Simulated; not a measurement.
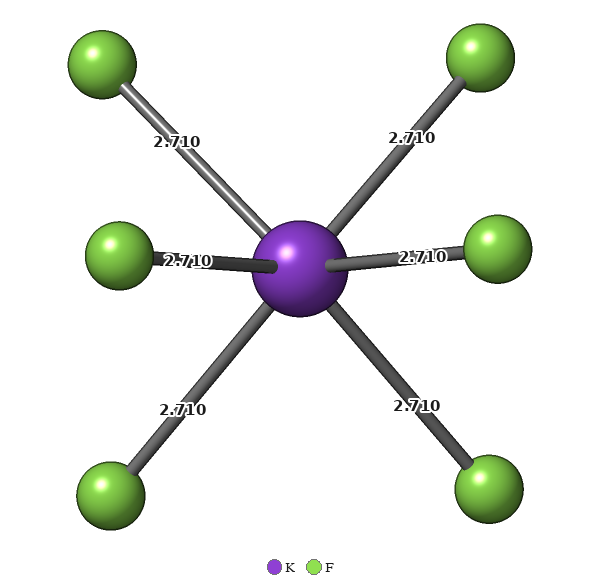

The surroundings of site K1 (at 0.333, 0.667, 0.750) in KF (P6_3/mmc, No. 194), with bond lengths in Å.

Origin of the cell: the geometry relaxed with the program, DFT PBE, scalar-relativistic, plane waves, PAW; the starting structure was generated, so it need not be a known form of this composition.

```yaml
crystal:
  lattice:
    - [3.73986, 0.00000, 0.00000]
    - [-1.86993, 3.23882, 0.00000]
    - [0.00000, 0.00000, 6.55062]
  atoms:
    - { symbol: K, position: [0.33333, 0.66667, 0.75000] }
    - { symbol: F, position: [0.00000, 0.00000, 0.00000] }
    - { symbol: K, position: [0.66667, 0.33333, 0.25000] }
    - { symbol: F, position: [0.00000, 0.00000, 0.50000] }
```

Bond valence s = exp((R0 − d)/b), R0 fitted to published crystal structures with b = 0.37 Å; R0 in Å: K+–F 1.971.

Question: Calculate the bond-valence sum of K1 from the bonds drawn.

Answer: 6 × 0.136 = 0.81 v.u., against a formal valence of 1: underbonded (bonds long for this ion) by 0.19.

Question: And over the whole structure?

Answer:
| site | x, y, z | formal valence | bond-valence sum | difference |
| --- | --- | --- | --- | --- |
| K1 | 0.333, 0.667, 0.750 | +1 | 0.82 | -0.18 |
| F1 | 0.000, 0.000, 0.000 | −1 | 0.82 | -0.18 |

These sums include all anions within 5 Å. The global instability index (root mean square of the differences over all atoms) is 0.18 v.u.: moderate strain, common in real structures. Cells relaxed with PBE tend to have slightly long bonds, which would lower such sums; a cell held at other lengths needn't follow.

Timing: the PBE cell relaxation behind this (4 atoms in its input) needed 35 s on one thread of Arm Neoverse V1, with a peak memory of 0.36 GiB. Launch command: `dft run input.yaml --threads 1 --pin off --max-ram 2560MiB --backend cpu --events-out ev --progress --plain --runs-dir out`. The host was shared with other jobs. The program was a development build.
